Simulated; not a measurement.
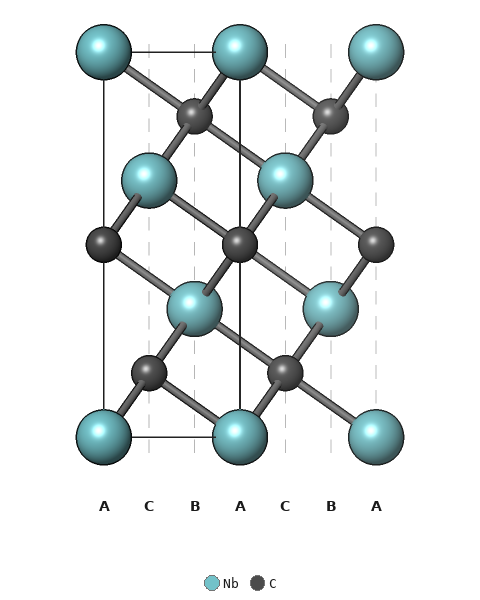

The picture looks along a close-packed row of the hexagonal mesh; [111] points upwards. The dashed lines mark the three columns A (0, 0), B (1/3, 2/3) and C (2/3, 1/3). The box is the hexagonal cell of the face-centred cubic lattice. The sequence starts with the first layer at or above the cell's origin.

System NbC (space group Fm-3m, No. 225); source of the atomic positions: coordinates from a relaxation with DFT, PBE, PAW with the program's default frozen-core files, scalar-relativistic; the starting structure was generated, so it need not be a known form of this composition.

List the layers of one repeat.

Nb(A) – C(C) – Nb(B) – C(A) – Nb(C) – C(B) (six layers in 7.77 Å).

How are the C layers alone stacked?

C layers alone: CAB, the cubic close-packed type.

Which positions between or in the C layers do the other atoms fill?

Nb: three octahedral sites, counted in one hexagonal cell.

The run behind this (2 atoms in its input) needed 12 s on one thread (processor not recorded). The program was a development build.
